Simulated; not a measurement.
System: Mo.

Calculation: a formula put on the sites of a structure type, uncorrected energy per atom over the elements' standard states (H N O F Cl as gases), plane-wave PAW DFT, cell and atoms relaxed at 0 K and 0 GPa, spin start parallel or as listed, metals to 4 meV/atom. Level: PBE, no spin polarisation.

- wave cutoff: 420 eV

The names give the starting types; a cell can relax into another structure.

Predict the energy above the element's standard state of each starting structure type. The cases: graphite type; simple hexagonal; P type; alpha-boron type; beta-tungsten (A15); lonsdaleite type.

The lowest is beta-tungsten (A15), at 0.096 eV/atom; the next, lonsdaleite type, is 0.645 eV/atom higher.

```tsv
starting structure type	energy above the element's standard state (eV/atom)	volume per atom (Å³)	final space group number
graphite type	1.273	19.38	194
simple hexagonal	0.876	16.80	191
P type	1.154	17.56	221
alpha-boron type	1.127	18.93	166
beta-tungsten (A15)	0.096	16.04	223
lonsdaleite type	0.741	16.49	194
```

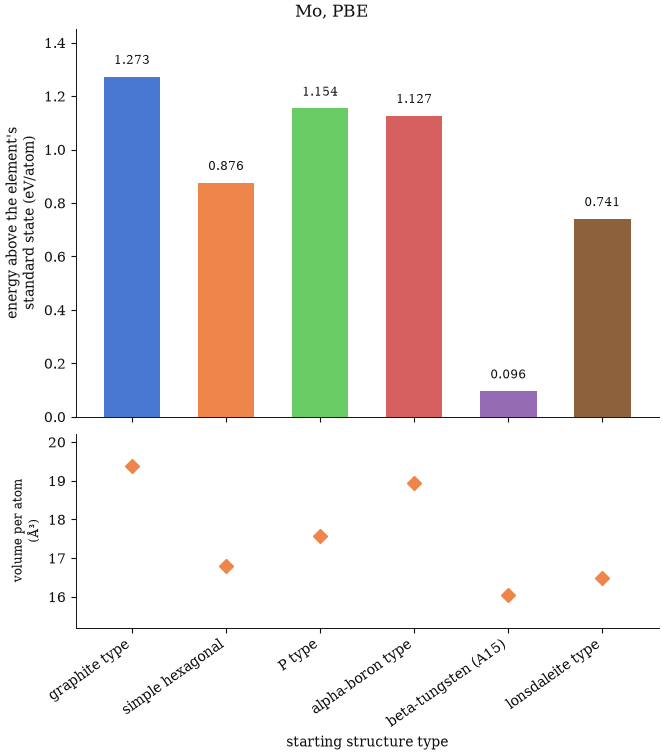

Run times: 6 timed runs behind this (PBE cell relaxation) took 32 s to 4.5 min of wall time each (median 2.1 min), on 1 to 4 threads (processor not recorded). The program was a development build.
